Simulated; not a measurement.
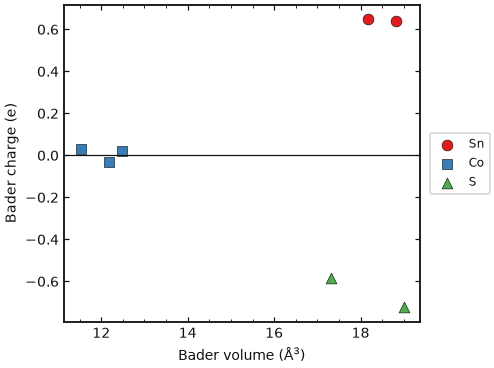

Bader charges of the atoms (positive: electrons lost), against the volumes of their basins. System: Co3Sn2S2, space group P1 (No. 1), 7 atoms in the cell. Computed with an electronic-structure code: DFT with LDA, PAW plane waves, Ueff = 1.15 eV on Co d, spin-polarised, 4×4×4 k mesh, Fermi-Dirac smearing of 0.017 eV.

The Bader charges are Sn +0.64 e, Co from −0.03 to +0.03 e and S from −0.72 to −0.58 e. Summed over the cell, Sn gives up most (1.3 e) and S takes most (1.3 e). Sn has the largest basins, 18.5 Å³ on average, and Co the smallest, 12.1 Å³.

The atoms aren't at rest in this cell (largest force 3.9 eV/Å), so the relaxed material can differ.

The run behind this (7 atoms in its input) took 3.7 min of wall time on one thread (processor not recorded). The program was a development build.
